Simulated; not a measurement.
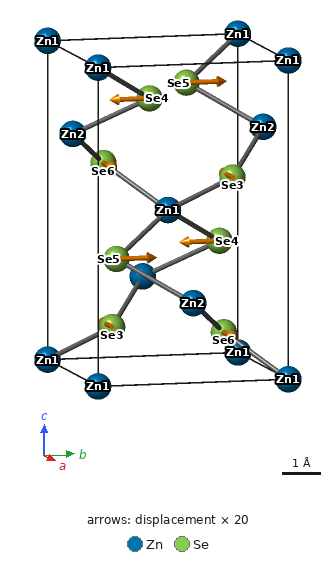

This is a relaxation of a crystal of ZnSe₂ (built on the SiO2-122 type type). The starting structure is drawn; orange arrows show the displacements (the part carried along by the change of the cell is left out), magnified 20 times.

Style: ball-and-stick. Shown: the conventional cell (2 times the calculation's cell), slightly off an axis. Lengths and directions refer to the drawn axes.

Theory: DFT, r2SCAN+rVV10, plane waves, PAW. (plane-wave cutoff 500 eV; k-point mesh 6 × 6 × 6; occupations fermi dirac; smearing width 0.03 eV; no spin polarisation; cell and atoms relaxed; force threshold 0.01 eV/Å; at most 120 steps)

### Atoms of which element are displaced furthest, and by how much?

Selenium: up to 0.056 Å, against 0.000 Å for zinc.

### What did the optimiser do to the structure, and how much energy did it gain?

The energy falls by 7.1 meV per atom in 4 accepted moves (6 points after the start). The largest force component goes from 0.19 to 0.003 eV/Å. The pressure goes from 1.62 to 0.01 GPa. The line search rejected the trial step at point 1 of the run, counted from 0. The SCF was repeated once at an unchanged geometry on a basis and grid sized afresh for the cell, which shifted the energy by 0.1 meV per atom at most. The largest moves relative to the cell, 0.056 Å, are those of Se3, Se4, Se5 and Se6. Se4 goes along −b. Zn stays in place. The volume changes by +3.9 %, with a = b 5.277 → 5.337 Å (+1.1 %), c 8.630 → 8.771 Å (+1.6 %). Some distances before and after: Zn1–Se3 2.463 → 2.452 Å. The space group stays I-42d (No. 122). Cost: 5 min on 2 threads of Intel(R) Xeon(R) Processor @ 2.50GHz (Skylake/Cascade Lake), on a shared host, peak memory 0.96 GiB.
